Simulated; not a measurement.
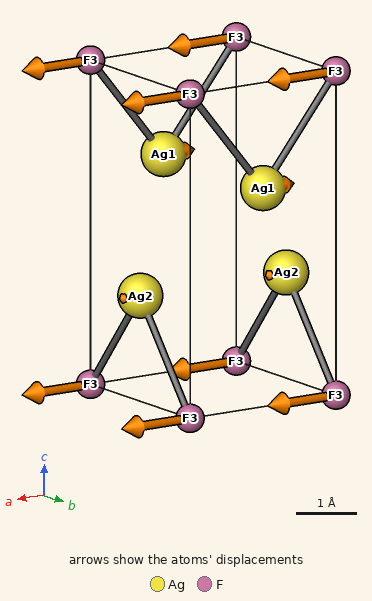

Phonons of a crystal of Ag2F (a generated structure), space group P-4m2 (No. 115), at the zone centre. The optical levels lie at 67 (×2), 131 (×2), 174, 275 cm⁻¹. One mode is drawn. The orange arrows give the relative displacements of the atoms. A ball-and-stick model of the cell of the calculation, seen from a free direction.

All numbers below come from an electronic-structure code, DFT PBE, scalar-relativistic, plane waves, PAW. (plane-wave cutoff 420 eV; k-point mesh 16 × 16 × 8; occupations fermi dirac; smearing width 0.15 eV; no spin polarisation)

The frequencies depend somewhat on the k-mesh and the smearing.

Which of these frequencies is the drawn mode's?

Answer. The level at 131 cm⁻¹. This is the E mode (doubly degenerate; one member of the set is drawn), optical level 2 of 4, counted from below, infrared- and Raman-active by symmetry. All motion is along a; the kinetic energy is shared as F 67 %, Ag 33 %. In this calculation the crystal has no gap, so free carriers would screen its infrared response.

Cost: the PBE phonon run behind this took 3.7 min of wall time on one thread of Intel Xeon Platinum 8375C (Ice Lake), with a peak memory of 1.5 GiB. The command was `dft run input.yaml --threads 1 --pin off --max-ram 2048MiB --backend cpu --events-out ev --progress --plain --runs-dir out`. The host was shared with other jobs. The program was a development build.
